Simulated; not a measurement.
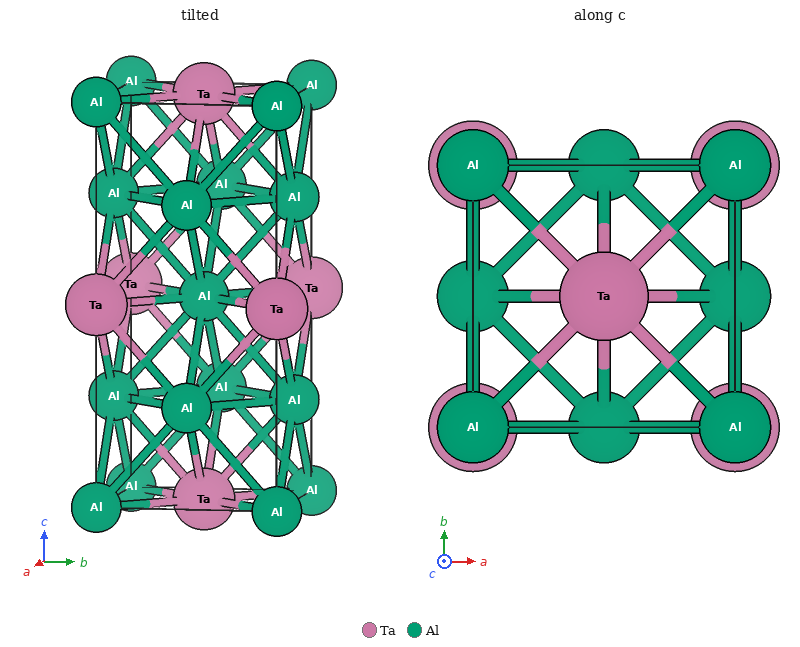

Structure drawing (ball-and-stick), viewed slightly off an axis and along the c axis. The frame is the conventional unit cell; atoms at its boundary are shown with their periodic copies.

TaAl3, space group I4/mmm (No. 139), a = 3.859 Å, b = 3.859 Å, c = 8.567 Å, α = 90.00°, β = 90.00°, γ = 90.00°. The starting point was a random cell made by a generator, so it need not be a real form of the compound. Earlier steps of the study, as a rule a relaxation of our own, may have changed the cell and positions, so they can lie some per cent off the listed ones. It was run through an electronic-structure code as a DFT input.

This one geometry was computed with an electronic-structure code (DFT, plane waves, PAW) at three levels of theory: r2SCAN, PBE and PBE with spin-orbit coupling.

Q: Which level gives the highest pressure at this volume, and what does that say about its equilibrium volume?

A: Highest: PBE (0.0 GPa) and PBE with spin-orbit coupling (-0.1 GPa), which points to the largest equilibrium volume. Lowest, with the smallest volume: r2SCAN (-2.6 GPa). Levels within 0.5 GPa of each other can't be told apart.

Q: How does the band gap change with the level of theory?

A: All levels give a metal.

Q: Collect the results in a table.

A:
| level | cutoff (eV) | k-mesh of the run's cell | gap (eV) | pressure (GPa) |
| --- | --- | --- | --- | --- |
| r2SCAN | 500 | 16×16×16 | metal | -2.6 |
| PBE | 420 | 16×16×16 | metal | 0.0 |
| PBE with spin-orbit coupling | 420 | 16×16×16 | metal | -0.1 |

Gaps are taken on the k-mesh, the band path or extra points of each run.

Wall times with 4 atoms in the input: PBE single point, 77 s; PBE single point with spin-orbit coupling, 87 s; r2SCAN single point, 1.9 min. They ran on one thread of Intel Xeon 6975P-C (Granite Rapids). Launch command: `dft run input.yaml --threads 1 --pin off --max-ram 2560MiB --backend cpu --events-out ev --progress --plain --runs-dir out`. Each time covers all that its run computed. The hosts were shared, and the program was a development build.
